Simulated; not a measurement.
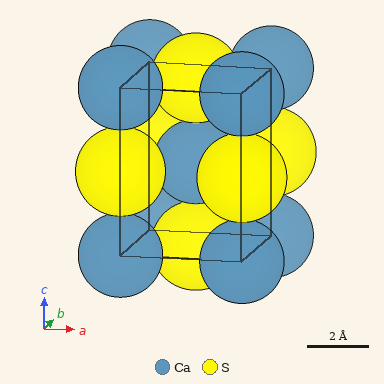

Crystal structure, space-filling style, seen slightly off an axis. The frame is the conventional unit cell; atoms at its boundary are shown with their periodic copies.

CaS, space group I4/mmm (No. 139), a = 4.122 Å, b = 4.122 Å, c = 5.651 Å, α = 90.00°, β = 90.00°, γ = 90.00°. The model was built from a structure type filled with these elements by a generator (whether the compound takes this form wasn't checked). The cell was then strained or its atoms displaced on purpose. An electronic-structure calculation with the program was run on it.

This one geometry was computed with an electronic-structure code (DFT, plane waves, PAW) at three levels of theory: r2SCAN, PBE and HSE06. It was relaxed with r2SCAN and then strained.

### How does the band gap change with the level of theory?

PBE: a gap of 2.42 eV, indirect; r2SCAN: a gap of 2.86 eV, indirect; HSE06: a gap of 3.48 eV, indirect.

### Collect the results in a table.

| level | cutoff (eV) | k-mesh of the run's cell | gap (eV) | pressure (GPa) |
| --- | --- | --- | --- | --- |
| r2SCAN | 500 | 8×8×8 | 2.86 | -2.0 |
| PBE | 420 | 8×8×8 | 2.42 | -1.5 |
| HSE06 | 420 | 6×6×6 | 3.48 | -1.9 |

Gaps are taken on the k-mesh, the band path or extra points of each run.

Wall time of the runs with 2 atoms in the input: PBE single point, 0.65 s; r2SCAN single point, 1.6 s; HSE06 single point, 18 s. They ran on 4 threads (processor not recorded). This isn't a like-for-like benchmark. The program was a development build.
